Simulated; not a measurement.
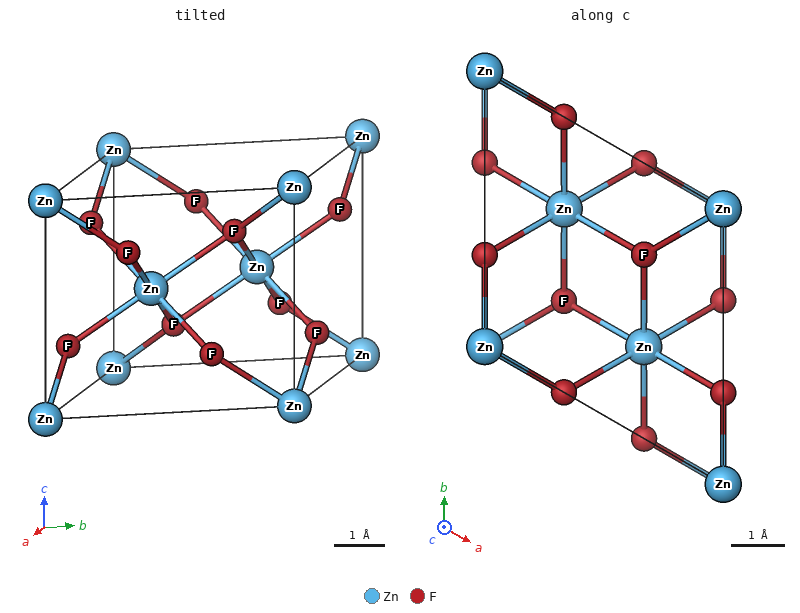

A ball-and-stick rendering, viewed slightly off an axis and along the c axis. Atoms at the boundary of the conventional unit cell (the box) are drawn once for each face, edge or corner they touch. Cell: a = 5.23 Å, b = 5.23 Å, c = 4.54 Å, α = 90.00°, β = 90.00°, γ = 120.00°.

It goes back to a structure type filled with these elements by a generator (whether the compound takes this form wasn't checked). Earlier steps of the study may have refined or changed the cell and positions. A calculation with the program used it as input.

> Give a description of the structure.

It has the composition ZnF$_{2}$. The structure has P-31m (No. 162) symmetry and a primitive hexagonal lattice. Content of the cell: 3 Zn, 6 F (Z = 3). The coordination shell of Zn holds six F in an octahedral arrangement at about 2.1 Å. The coordination shell of F holds three Zn at about 2.1 Å. The bonds build a three-dimensional framework.

Level of theory and settings: DFT r2SCAN, scalar-relativistic, plane waves, PAW, a kinetic-energy cutoff of 500 eV, the zone sampled with 6×6×6 points, Gaussian smearing of 0.02 eV, no spin polarisation.

> Is it conducting or gapped at this level?

An insulator at this level, with a gap of 4.15 eV, indirect.

> Give the Bader charge of each element.

Zn +1.51 to +1.55 e; F -0.76 e.

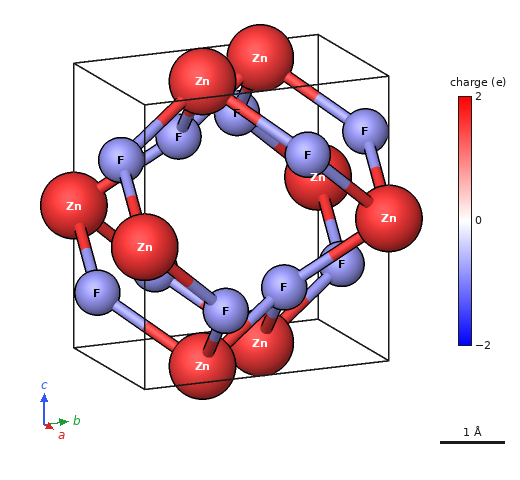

The atoms coloured by those charges. The run's cell of 9 atoms is drawn, so axes and origin can differ from the first picture.

> Is this an equilibrium geometry for the method given?

No. The largest force is 0.12 eV/Å, on F. The pressure is -6.1 GPa, so the cell would contract.

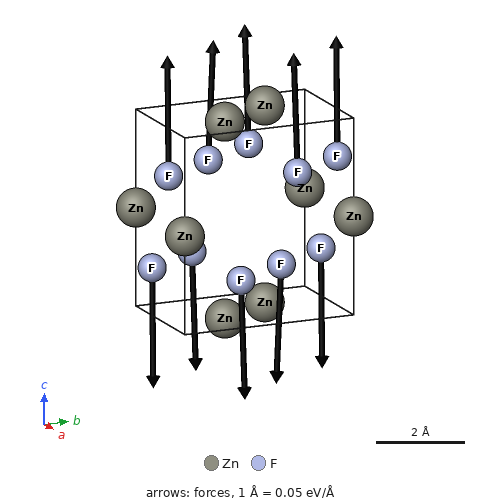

The forces as arrows. The run's cell of 9 atoms is drawn, so axes and origin can differ from the first picture.

The r2SCAN single point behind this (9 atoms in its input) took 2.5 min of wall time on one thread of Arm Neoverse V2, with a peak memory of 0.96 GiB. Command: `dft run input.yaml --threads 1 --pin off --max-ram 2560MiB --backend cpu --events-out ev --progress --plain --runs-dir out`. The host was shared with other jobs. The program was a development build.
